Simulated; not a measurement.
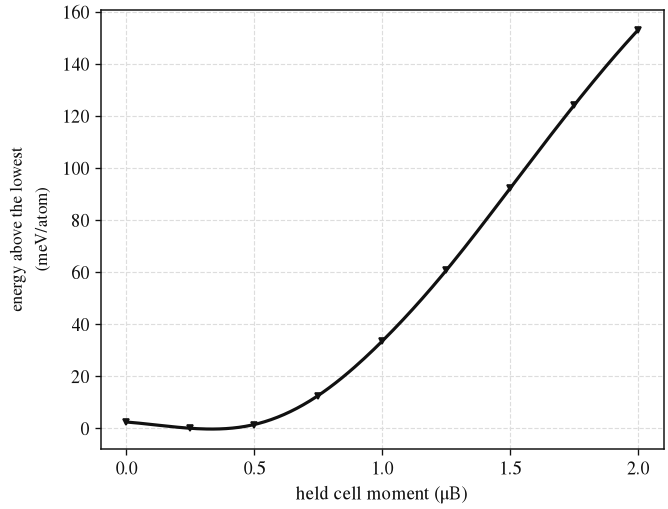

The picture above shows the energy above the lowest against held cell moment for TiO, space group F-43m (No. 216) (cell built by us, not taken from a database).

The given structure:
```xyz
2
Lattice="0.0000 2.3052 2.3052 2.3052 0.0000 2.3052 2.3052 2.3052 0.0000" Properties=species:S:1:pos:R:3 pbc="T T T"
Ti    0.0000    0.0000    0.0000
O     1.1526    1.1526    1.1526
```

Computed with an electronic-structure code: fixed-spin-moment curve at fixed atoms: the total collinear moment of the cell is held, energies count from the lowest point of the curve, pressure is positive in compression; plane-wave DFT of a periodic cell. Level: r2SCAN, collinear spin.

```tsv
setting	value
cell charge	0 e
exact exchange fraction	0
potentials	PAW default
wave cutoff	500 eV
k mesh	16x16x16
occupation rule	Gaussian
occupation width	0.1 eV
```

From this curve and the settings, what does the calculation give for the pressure and largest site moment at the same points?

The pressure rises from −0.3 GPa at held cell moment 0.00 μB to 10.6 GPa at 2.00 μB, and changes sign near 0.32 μB. The largest site moment rises from 0.000 μB at held cell moment 0.00 μB to 1.021 μB at 2.00 μB.

```csv
held cell moment (μB),pressure (GPa),largest site moment (μB)
0.00,-0.3,0.000
0.25,-0.1,0.180
0.50,0.3,0.317
0.75,1.0,0.438
1.00,2.2,0.553
1.25,3.9,0.669
1.50,5.8,0.786
1.75,8.1,0.902
2.00,10.6,1.021
```

Note: one run started without moments; not tested for a lower state.

Time and hardware: 9 timed runs behind this (r2SCAN single point; inputs of 2 atoms) needed 17 to 54 s of wall time each (median 51 s), on one thread of Intel Xeon at 2.5 GHz (Skylake/Cascade Lake). Launch command: `dft run input.yaml --threads 1 --pin off --max-ram 2560MiB --backend cpu --events-out ev --progress --plain --runs-dir out`. The hosts were shared, and the program was a development build.
